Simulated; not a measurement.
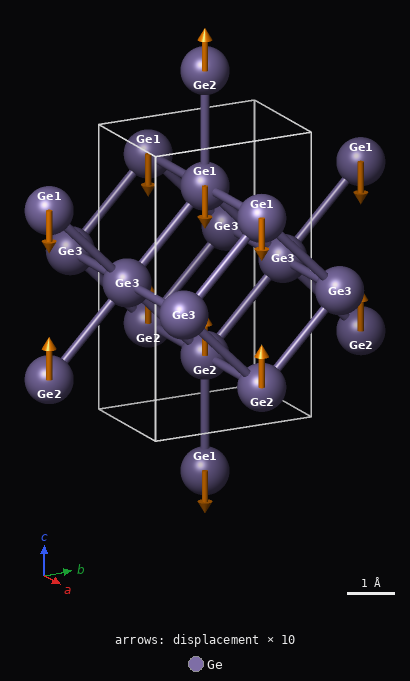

This is a relaxation of a crystal of Ge (a generated structure, set up in Pmmm). The starting structure is drawn; orange arrows show the displacements (the part carried along by the change of the cell is left out), magnified 10 times.

Style: ball-and-stick. Shown: the cell of the calculation, from a free direction.

All numbers below come from an electronic-structure code, DFT PBE, scalar-relativistic, plane waves, PAW.

Input file:
```yaml
crystal:
  lattice:
    - [2.6386025231, 0.0, 0.0]
    - [0.0, 3.8122048612, 0.0]
    - [0.0, 0.0, 6.4550116111]
  atoms:
    - { symbol: Ge, position: [0.5, 0.5, 0.7969999458] }
    - { symbol: Ge, position: [0.5, 0.5, 0.2030000542] }
    - { symbol: Ge, position: [0.5, 0.0, 0.5] }
basis:
  ecutwfc: 420
kpoints:
  mp_grid: { grid: [18, 12, 8] }
hamiltonian:
  xc: pbe
scf:
  occupations: { method: gaussian, width: 0.1 }
output:
  forces: true
  stress: true
  eigenvalues: true
relax:
  adjacent_minimum: "off"
  f_tol: 0.01
  max_steps: 80
  cell: { stress_tol: 0.05 }
```

Run as
```bash
dft run input.yaml --threads 1 --pin off --max-ram 2560MiB --backend cpu --events-out ev --progress --plain --runs-dir out
```

Q: Describe the change and its energy.

A: The energy falls by 59.3 meV per cell of the calculation in 9 accepted moves (12 points after the start). The largest force component goes from 0.11 to 0.0015 eV/Å. Pressure: 0.09 GPa at the start and −0.03 GPa at the end. The line search rejected the trial step at point 6 of the run, counted from 0. The SCF was repeated twice at an unchanged geometry on a basis and grid sized afresh for the cell, which shifted the energy by 1.3 meV per cell of the calculation at most. The largest moves relative to the cell, 0.097 Å, are those of Ge1 and Ge2. Ge1 goes along −c. Cell: a 2.639 → 2.734 Å (+3.6 %), b 3.812 → 4.121 Å (+8.1 %), c 6.455 → 5.919 Å (−8.3 %). Volume +2.7 %. Among the contacts that change: Ge1–Ge1 2.639 → 2.734 Å, Ge1–Ge3 2.703 → 2.647 Å, Ge1–Ge2 2.621 → 2.598 Å. Bond angles that change, for instance: Ge3–Ge1–Ge3 89.7° → 102.3°, Ge1–Ge3–Ge2 90.3° → 77.7°, Ge2–Ge1–Ge3 135.2° → 128.9°. The space group stays Pmmm (No. 47). Cost: 5.3 min on 1 thread of Arm Neoverse V2 (shared host), peak memory 0.68 GiB.
